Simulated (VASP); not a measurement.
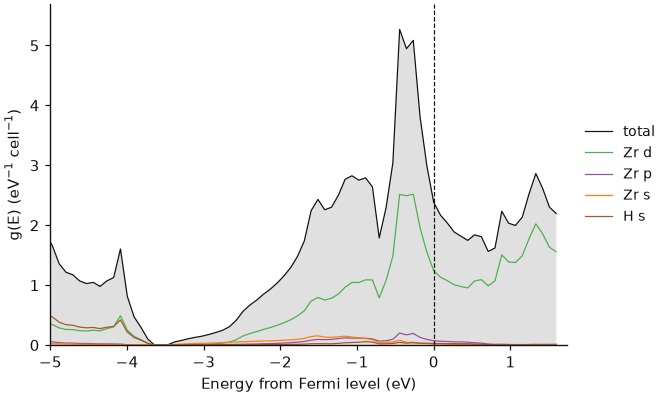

Density of states. Energies are counted from the Fermi level. The partial curves are projected inside the PAW spheres; the rest of the total lies in parts that aren't drawn and between the spheres.

Input of the run:

POSCAR:
```
ZrH                                     
1.0
    3.2573292665      0.0000000000      0.0000000000
    0.0000000000      3.2573292665      0.0000000000
    0.0000000000      0.0000000000      4.9856403825
  Zr              H             
     2     2
Direct
     0.5000000000000000    0.0000000000000000    0.7283484602096735
     0.0000000000000000    0.5000000000000000    0.2716515397903265
     0.5000000000000000    0.5000000000000000    0.0000000000000000
     0.0000000000000000    0.0000000000000000    0.0000000000000000
```

INCAR.step1:
```
SYSTEM = ZrH
PREC     = Accurate       ! precision mode
ENCUT    = 520            ! plane-wave cutoff, eV
EDIFF    = 1E-6           ! SCF threshold, eV
ISMEAR   = 0              ! smearing method
SIGMA    = 0.1            ! smearing width, eV
LREAL    = .FALSE.        ! projectors in reciprocal space
LASPH    = .TRUE.         ! aspherical terms in the spheres
NELM     = 80             ! most SCF steps
ALGO     = Normal         ! electronic algorithm
ISIF     = 2              ! what is computed and relaxed
LWAVE    = .FALSE.        ! write WAVECAR
LCHARG   = .TRUE.         ! write CHGCAR
LMAXMIX  = 4              ! l up to which the mixer works
GGA      = PE             ! functional
```

KPOINTS.step1:
```
Automatic mesh
0
G
  11 11 7
  0 0 0
```

INCAR.step2:
```
SYSTEM = ZrH
PREC     = Accurate       ! precision mode
ENCUT    = 520            ! plane-wave cutoff, eV
EDIFF    = 1E-6           ! SCF threshold, eV
ISMEAR   = -5             ! smearing method
SIGMA    = 0.1            ! smearing width, eV
LREAL    = .FALSE.        ! projectors in reciprocal space
LASPH    = .TRUE.         ! aspherical terms in the spheres
NELM     = 80             ! most SCF steps
ALGO     = Normal         ! electronic algorithm
ISIF     = 2              ! what is computed and relaxed
LWAVE    = .FALSE.        ! write WAVECAR
LCHARG   = .FALSE.        ! write CHGCAR
LMAXMIX  = 4              ! l up to which the mixer works
GGA      = PE             ! functional
LORBIT   = 10             ! projections on sites
NEDOS    = 2001           ! points of the DOS
ICHARG   = 11             ! starting density
```

KPOINTS.step2:
```
Automatic mesh
0
G
  17 17 11
  0 0 0
```

System: ZrH, space group P4/nmm (No. 129), 4 atoms in the cell.

Method: PBE, VASP PAW PBE potentials, release 64 (Zr_sv, H), no spin polarisation, no spin-orbit coupling, 11×11×7 k mesh in the self-consistent step, 520 eV cutoff, Gaussian smearing of 0.1 eV (VASP).

### What is the density of states at the Fermi level?

It is a metal. The density of states is about 2.5 per eV and cell at the Fermi level (mean within 0.1 eV) and changes fast nearby: within 0.3 eV it runs from 1.9 to 5.1 per eV and cell.

### Which states dominate at the Fermi level?

By projected weight, the states within 0.3 eV of the Fermi level are Zr d almost alone (inside the spheres).

### Where is the tallest peak in the window, and which states make it?

The tallest peak in the window is at −0.4 eV; by projected weight it is Zr d (90 %).

The density of states was taken on a 17×17×11 mesh with the tetrahedron method. The cell was built by a generator and needn't be a form met in nature.

Run time: the VASP run behind this (4 atoms in its input) took 87 s of wall time on one MPI rank of Intel Xeon 6975P-C (Granite Rapids). The command was `mpirun -np 1 vasp_std > vasp.out`. The host was shared with other jobs.
